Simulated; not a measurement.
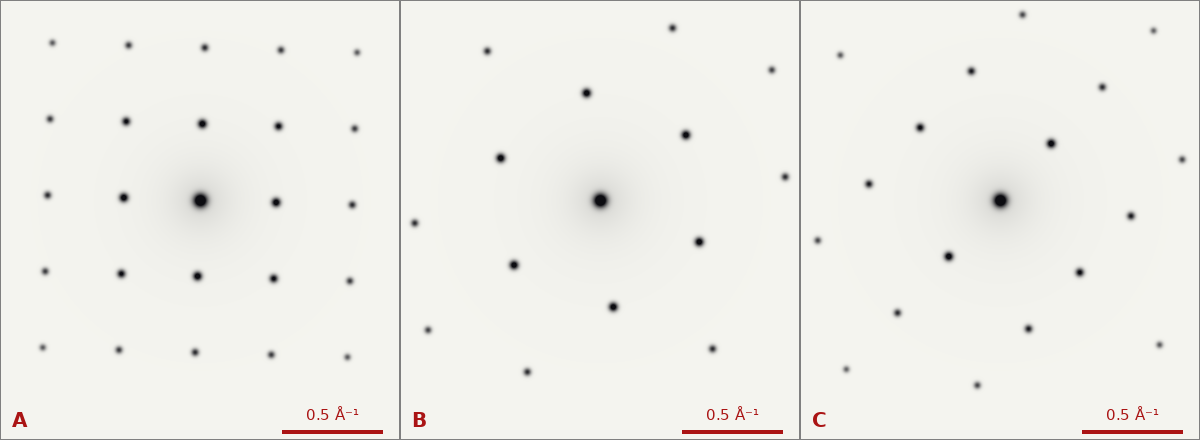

Simulated selected-area electron diffraction patterns (300 kV, kinematic approximation, thin crystal, B = 0.5 Å² for all atoms).

All three come from Pt, space group Pm-3m (No. 221), a = 2.62 Å. Structure: coordinates from a relaxation with DFT, PBE, plane waves (420 eV) with PAW, scalar-relativistic; the starting structure was generated, so it need not be a known form of this composition.

```csv
atom,site,symmetry,x,y,z
Pt,1a,m-3m,0.0000,0.0000,0.0000
```

Assign the zone axes [001], [110], [111] to A, B and C.

Answer. A is [001]: square net of 1 0 0 at d = 2.62 Å and 0 1 0 at d = 2.62 Å, at 90.0°. B is [111]: hexagonal net of -1 1 0 at d = 1.86 Å and -1 0 1 at d = 1.86 Å, at 60.0°. C is [110]: rectangular net of 0 0 1 at d = 2.62 Å and 1 -1 0 at d = 1.86 Å, at 90.0°.

Run time: a run of the PBE relaxation behind this took 7.3 s of wall time on 2 threads of Intel Xeon Platinum 8375C (Ice Lake), with a peak memory of 0.35 GiB. The host was shared with other jobs. The program was a development build.
